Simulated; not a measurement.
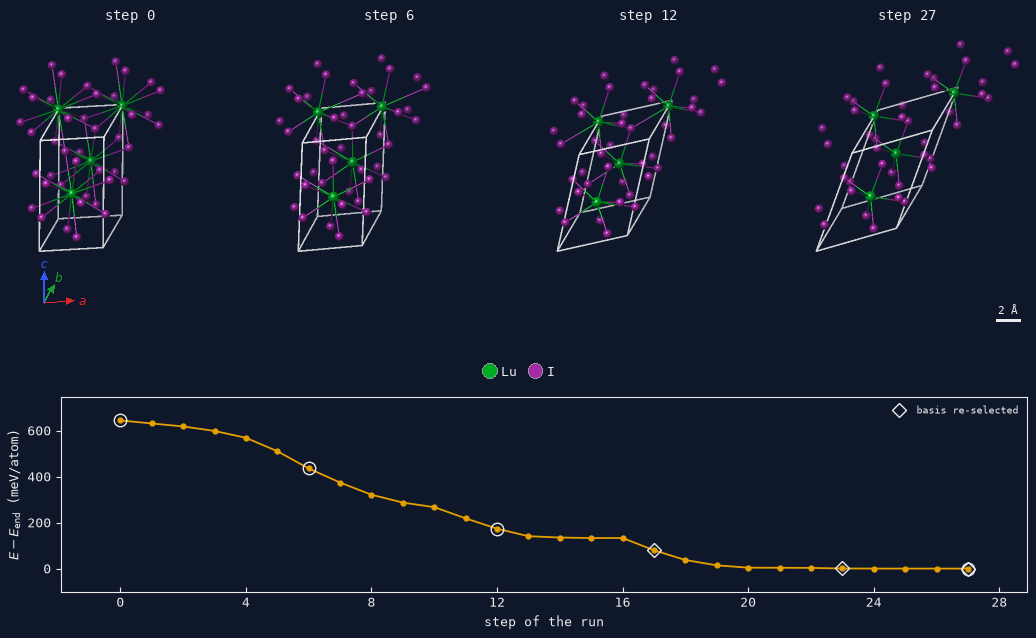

Frames of a relaxation of crystalline LuI$_{3}$ (built on the GdF3-225 type type), marked on the history of the run. A ball-and-stick model of the cell of the calculation, reduced to other axes, seen from a free direction. Lengths and directions refer to the drawn axes.

Case: shaken.

Level of theory: DFT, PBEsol, plane waves, PAW.

Input file:
```yaml
crystal:
  lattice:
    - [-0.0439269572, 3.9090151867, 3.900312027]
    - [3.9210096707, -0.0023157547, 3.8587008246]
    - [7.8967679428, 7.7895565699, -0.0593801109]
  atoms:
    - { symbol: Lu, position: [0.0168238198, -0.0005995458, 0.0086190406] }
    - { symbol: I, position: [0.2765969551, 0.2184457344, 0.1291297944] }
    - { symbol: I, position: [0.7445204369, 0.7558636804, 0.3731536602] }
    - { symbol: I, position: [0.5015487495, 0.5002359082, 0.2517609658] }
    - { symbol: Lu, position: [0.0042347614, -0.0009051257, 0.4955663288] }
    - { symbol: I, position: [0.2351545848, 0.2614888344, 0.632207992] }
    - { symbol: I, position: [0.7674140894, 0.7456912858, 0.8824763282] }
    - { symbol: I, position: [0.4945269323, 0.5123336579, 0.7536775782] }
kpoints:
  mp_grid: { grid: [4, 4, 4] }
hamiltonian:
  xc: pbesol
scf:
  occupations: { method: fermi_dirac, width: 0.05 }
relax:
  f_tol: 0.01
  cell: {}
  max_steps: 120
```

Run as
```bash
dft run input.yaml --threads 2 --pin off --max-ram 2211MiB --backend cpu --events-out ev --progress --plain --runs-dir out
```

**Describe the path.**

After 24 accepted moves (27 points after the start) the energy has fallen by 644 meV per atom. Largest force component: 0.64 eV/Å at the start, 0.0035 eV/Å at the end. The pressure goes from −0.11 to −0.01 GPa. The SCF was repeated 3 times at an unchanged geometry on a basis and grid sized afresh for the cell, which shifted the energy by 53.2 meV per atom at most. The atom that moves furthest relative to the cell is I2 (1.12 Å along [−3 3 −1]). Largest moves by element: I 1.12 Å, Lu 0.98 Å. The drawn cell changes as follows: a 5.501 → 7.060 Å (+28.3 %), b 5.522 → 7.272 Å (+31.7 %), c 9.585 → 8.932 Å (−6.8 %), α 73.5° → 66.1°, β 89.5° → 56.4°, γ 60.7° → 59.1°; the volume changes by +34.3 %. Some distances before and after: I3–Lu5 3.361 → 6.081 Å, Lu1–I2 3.379 → 6.098 Å, Lu1–I7 3.396 → 6.080 Å, Lu5–I6 3.513 → 6.099 Å. Bonds break, among them: I3–Lu5 (3.36 → 6.08 Å), I3–Lu5 (3.38 → 4.55 Å), I4–Lu5 (3.87 → 5.38 Å), Lu1–I2 (3.24 → 4.53 Å). Bond angles that change, for instance: I2–Lu1–I7 177.9° → 135.3°, I3–Lu5–I6 177.1° → 135.3°, I2–Lu5–I7 176.0° → 135.3°. Within 0.06 Å the space group is P1 at the start and Imm2 at the end; at a tighter tolerance small leftover displacements or strains of the cell lower it. Cost: 24 min on 2 threads of Arm Neoverse V2, on a shared host, peak memory 1.2 GiB. From step 0 to 6: Lu atoms move most (0.92 Å), volume +7.7 %, energy −209 meV per atom. From step 6 to 12: Lu5 moves most (0.76 Å), volume +3.6 %, energy −262 meV per atom. From step 12 to 27: I6 moves most (0.45 Å), volume +20.4 %, energy −173 meV per atom.
